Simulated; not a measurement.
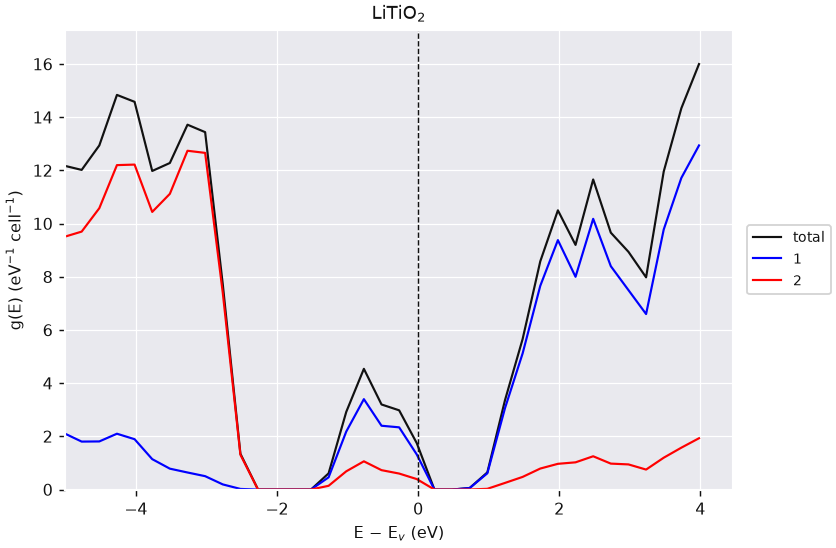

Density of states. Energies are counted from the top of the valence band. The partial curves are projected on Löwdin-orthogonalised atomic shells.

Calculation on LiTiO2, space group I4_1/amd (No. 141), 16 atoms in the cell.

Computed with an electronic-structure code: DFT with PBE, PAW plane waves, Ueff = 2.96 eV on Ti d, spin-polarised, 5×5×5 k mesh, 420 eV cutoff.

**The numbered curves are projections. Which is which? The candidates: O 2p, Ti 3d.**

1 is Ti 3d; 2 is O 2p.

**Is there a gap at the Fermi level, and how wide?**

There is a gap; over the k points computed it is 0.70 eV.

The run kept no symmetry, so the electronic state (orbital or magnetic order) can be less symmetric than the lattice. The structure was built from a prototype or by substitution, so it need not be a known phase. The atoms aren't at rest in this cell (largest force 0.8 eV/Å), so the relaxed material can differ.

Timing: the run behind this (16 atoms in its input) took 3.7 min (wall time) on 2 threads (processor not recorded). The program was a development build.
